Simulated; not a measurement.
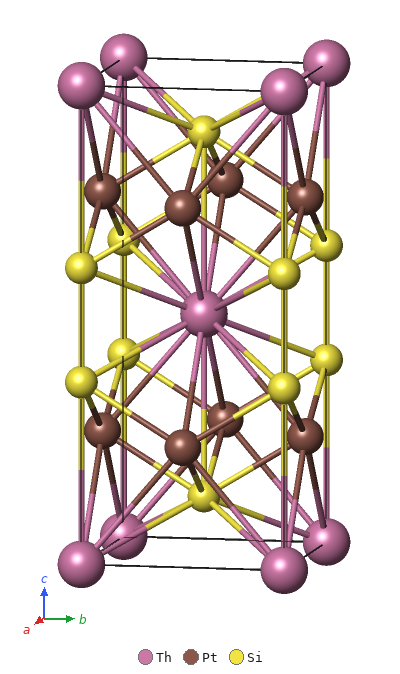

Structure drawing (ball-and-stick), viewed slightly off an axis. The edges of the conventional unit cell are marked.

ThSi$_{2}$Pt$_{2}$, ThCr₂Si₂ type, space group I4/mmm (No. 139), a = 4.269 Å, b = 4.269 Å, c = 9.960 Å, α = 90.00°, β = 90.00°, γ = 90.00°. The model was built from a structure type known for this compound. Earlier steps of the study may have refined or changed the cell and positions. It was run through an electronic-structure code as a DFT input.

This one geometry was computed with an electronic-structure code (DFT, plane waves, PAW) at five levels of theory: PBE with spin-orbit coupling, PBEsol, PBE, LDA and r2SCAN.

> Which level gives the highest pressure at this volume, and what does that say about its equilibrium volume?

Highest: PBE with spin-orbit coupling (-0.4 GPa) and PBE (0.0 GPa), which points to the largest equilibrium volume. Lowest, with the smallest volume: LDA (-8.1 GPa). Levels within 0.5 GPa of each other can't be told apart.

> How does the band gap change with the level of theory?

All levels give a metal.

> Collect the results in a table.

| level | cutoff (eV) | k-mesh of the run's cell | gap (eV) | pressure (GPa) |
| --- | --- | --- | --- | --- |
| PBE with spin-orbit coupling | 420 | 10×10×10 | metal | -0.4 |
| PBEsol | 420 | 10×10×10 | metal | -5.2 |
| PBE | 420 | 10×10×10 | metal | 0.0 |
| LDA | 420 | 10×10×10 | metal | -8.1 |
| r2SCAN | 500 | 10×10×10 | metal | -2.1 |

Gaps are taken on the k-mesh or band path of each run.

Wall time of the runs with 5 atoms in the input: PBEsol single point, 6.8 s; LDA single point, 6.8 s; r2SCAN single point, 17 s; PBE single point, 39 s; PBE single point with spin-orbit coupling, 71 s. They ran on 4 threads of Arm Neoverse V1. Launch command: `dft run input.yaml --threads 4 --pin off --max-ram 8192MiB --backend cpu --events-out ev --progress --plain --runs-dir out`. This isn't a like-for-like benchmark. The hosts were shared with other jobs. The program was a development build.
